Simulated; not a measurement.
Consider Sc.

The calculation's input:

```
crystal:
  lattice:
    - [-1.8074636229, 1.8074636229, 1.8074636229]
    - [1.8074636229, -1.8074636229, 1.8074636229]
    - [1.8074636229, 1.8074636229, -1.8074636229]
  atoms:
    - { symbol: Sc, position: [0.0, 0.0, 0.0] }
hamiltonian:
  xc: revpbe
  pseudopotentials:
    kind: paw
    paw:
      Sc: "pseudopotentials/Sc.paw"
basis:
  ecutwfc: 420
  fft_grid_basis: typed
kpoints:
  mp_grid: { grid: [13, 13, 13], shift: [0, 0, 0] }
magnetization:
  spin_polarized: false
scf:
  occupations: { method: fermi_dirac, width: 0.1 }
  lower_state_search: "off"
output:
  stress: true
  write_density: true
  write_potential: true
  elf: true
  volumetric_format: npy
```

Below, planes, directions and counts refer to the conventional cell (a = 3.61 Å, b = 3.61 Å, c = 3.61 Å, α = 90.00°, β = 90.00°, γ = 90.00°).

Space group Im-3m; set up as Sc, bcc; a generated structure, not necessarily the stable one; changed on purpose from its base cell (volume × 0.92); computed pressure about 5 GPa in this cell; computed without spin polarisation.

All numbers below come from DFT, revPBE, plane waves (420 eV) with PAW, scalar-relativistic.

Question: What will maps of the valence pseudo-density and electron localisation function show?

Answer: Sc–Sc (3.13 Å): ρ at the midpoint is about 0.11 e/Å³; the ELF is about 0.15 at the midpoint; no localised pair shows between them.

Question: Metal or insulator at this level of theory?

Answer: It has no gap at the Fermi level at this level of theory.

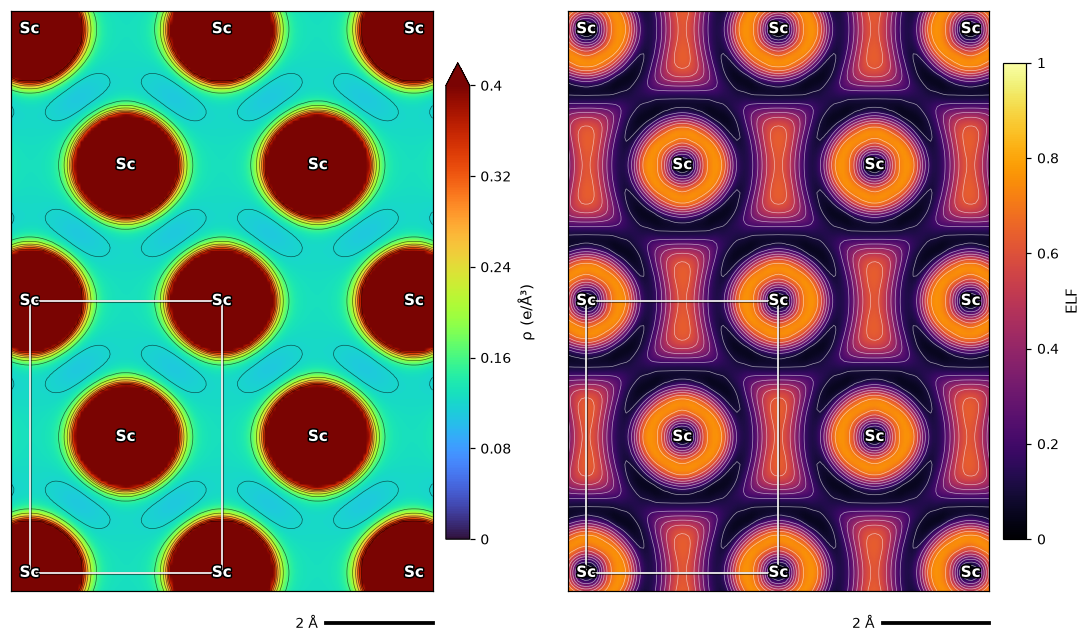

Computed valence pseudo-density and electron localisation function on the (011) plane of the conventional cell, in this order. 

The density is the valence pseudo-density of a PAW calculation; it isn't the true density close to the nuclei.

Time and hardware: the revPBE equation of state behind this needed 0.88 s on 2 threads of Arm Neoverse V2. The host was shared, and the program was a development build.
